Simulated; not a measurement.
A structure file:

```
Sr Ir
1.0
     7.64194    0.00000    0.00000
     0.00000    7.64194    0.00000
     0.00000    0.00000    7.64194
Sr Ir
8 16
Direct
  0.25000 0.25000 0.25000
  0.50000 0.00000 0.50000
  0.25000 0.75000 0.75000
  0.50000 0.50000 0.00000
  0.75000 0.25000 0.75000
  0.00000 0.00000 0.00000
  0.75000 0.75000 0.25000
  0.00000 0.50000 0.50000
  0.12500 0.62500 0.12500
  0.12500 0.87500 0.37500
  0.37500 0.62500 0.37500
  0.37500 0.87500 0.12500
  0.12500 0.12500 0.62500
  0.12500 0.37500 0.87500
  0.37500 0.12500 0.87500
  0.37500 0.37500 0.62500
  0.62500 0.62500 0.62500
  0.62500 0.87500 0.87500
  0.87500 0.62500 0.87500
  0.87500 0.87500 0.62500
  0.62500 0.12500 0.12500
  0.62500 0.37500 0.37500
  0.87500 0.12500 0.37500
  0.87500 0.37500 0.12500
```

Interpret the file: composition, symmetry and coordination.

The solid is SrIr2. Its lattice is face-centred cubic, its space group Fd-3m (No. 227). Prototype: cubic Laves phase (C15, MgCu₂ type). The cell comprises 8 formula units: 8 Sr, 16 Ir. The coordination shell of Sr holds twelve Ir and four Sr (3.17 Å to Ir, 3.31 Å to Sr). Ir bonds to six Sr and six Ir (3.17 Å to Sr, 2.70 Å to Ir). The bonds build a three-dimensional framework.

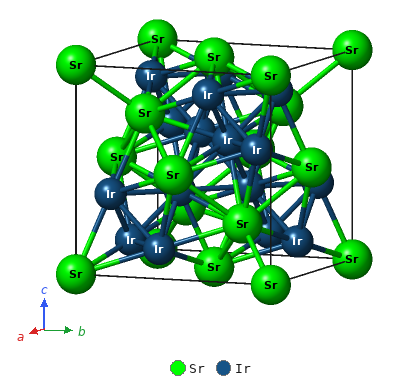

Ball-and-stick drawing of the structure, looking slightly off an axis. Thin lines show the conventional unit cell, with boundary atoms drawn in all their periodic places.

Origin of the cell: a structure type known for this compound. The cell was then strained or its atoms displaced on purpose. An electronic-structure calculation with the program was run on it.

Run time: the r2SCAN single point behind this (6 atoms in its input) needed 2.3 s of wall time on 4 threads of Intel Xeon Platinum 8488C (Sapphire Rapids), with a peak memory of 0.8 GiB. Launch command: `dft run input.yaml --threads 4 --pin off --max-ram 7168MiB --backend cpu --events-out ev --progress --plain --runs-dir out`. The host was shared, so the time is rough. The program was a development build.
